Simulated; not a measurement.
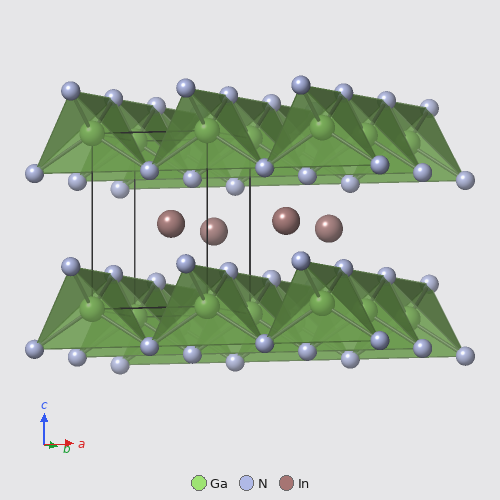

Polyhedra are drawn about Ga (bonds: Ga–N below 2.2 Å); other atoms are plain spheres.

The compound is InGaN₂ (space group P-4m2, No. 115), taken as the input geometry of an electronic-structure calculation (not necessarily at equilibrium); the starting structure was generated, so it need not be a known form of this composition.

What figure surrounds each Ga atom, and what does it share with the other drawn polyhedra?

Answer. Ga: GaN4 tetrahedron, sharing corners with four neighbours.

What is the connectivity of the polyhedra: isolated, groups, chains, layers or framework?

Answer. They form layers of corner-sharing tetrahedra parallel to (001). Their corner atoms also have In as close neighbours (those links are not drawn).

How far apart are the centres of linked polyhedra?

Answer. Centre to centre across a shared corner: 3.34 Å.

Cost: the calculation behind this (4 atoms in its input) needed 74 s of wall time on 2 threads of Intel Xeon at 2.5 GHz (Skylake/Cascade Lake), with a peak memory of 0.41 GiB. The host was shared with other jobs. The program was a development build.
